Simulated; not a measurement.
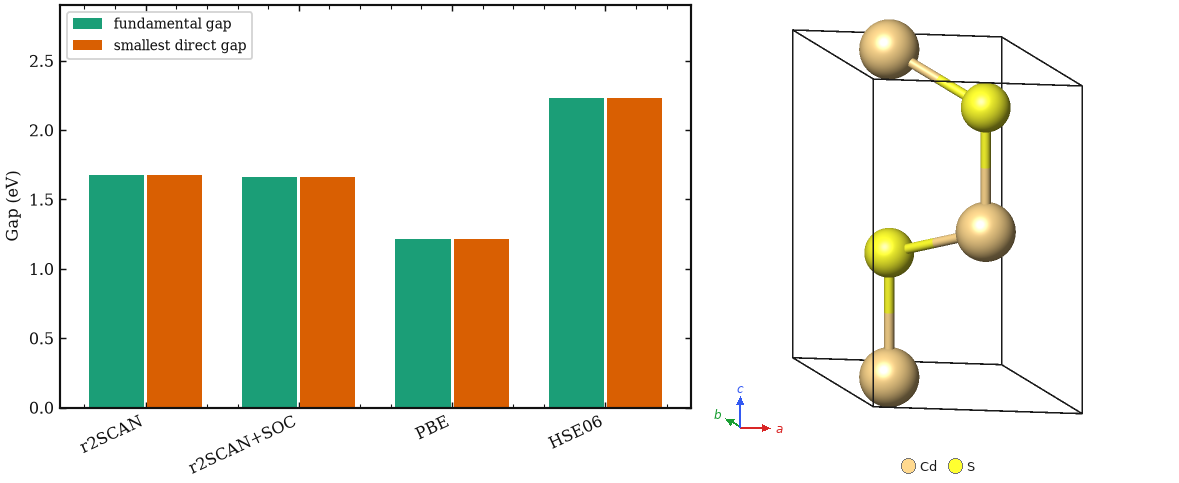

Gaps of CdS, space group P6_3mc, 4 atoms in the cell, wurtzite type, uniaxial (z) strain −1.0%, at several levels of theory on one cell (plane waves and PAW; edges over the mesh and the special points).

### How does the gap depend on the level, and does its kind change?

In rising order: PBE 1.21 eV, r2SCAN+SOC 1.66 eV, r2SCAN 1.67 eV and HSE06 2.23 eV. It is direct at every level.

Cost: 4 timed runs behind this took 5.5 to 30 s of wall time each, on 2 threads of AMD EPYC 7R13 (Zen 3), plus one NVIDIA H100 GPU for 2 of the runs. Shared hosts; development build.
